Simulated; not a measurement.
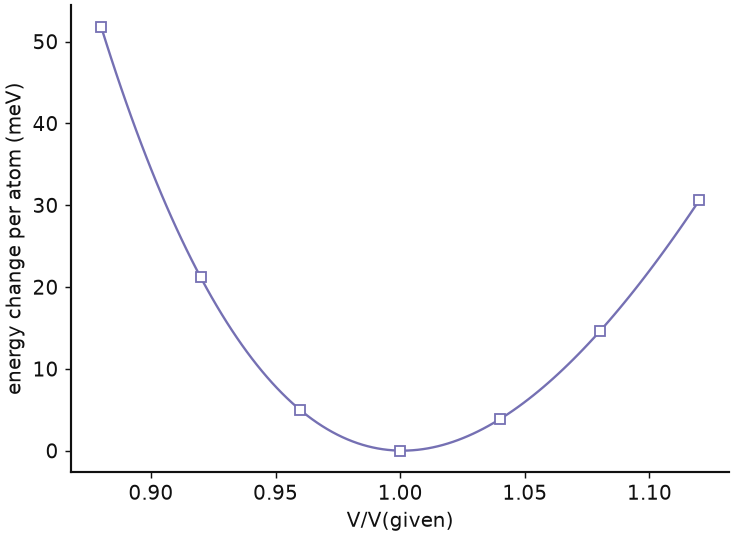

The plot gives the computed energy change per atom against V/V(given).

How it was computed, with an electronic-structure code: plane-wave DFT, scalar-relativistic PAW made under PBE with cores redone for the functional, no dispersion; the given relaxed cell is scaled uniformly, energy at zero smearing counts from the unscaled cell, pressure at the given Fermi-Dirac smearing is positive in compression. Level: PBE, no spin polarisation.

**For which of these solids was it computed?**
A. Sr, Fm-3m (No. 225), 55.0 Å³/atom
B. Zn, Pm-3m (No. 221), 18.2 Å³/atom
C. Ru, P6_3/mmc (No. 194), 13.8 Å³/atom

B, Zn: energy change per atom from 0.00 meV to 51.84 meV, V0 18.18 Å³/atom, B0 48 GPa. The others give: Ru, energy change per atom from 0 meV to 244 meV, V0 13.76 Å³/atom, B0 312 GPa; Sr, energy change per atom from 0.00 meV to 32.85 meV, V0 54.87 Å³/atom, B0 11.7 GPa.

Timing: 21 timed runs behind this (PBE equation of state) needed 3.8 to 21 s of wall time each (median 6 s), on one thread (processor not recorded). The program was a development build.
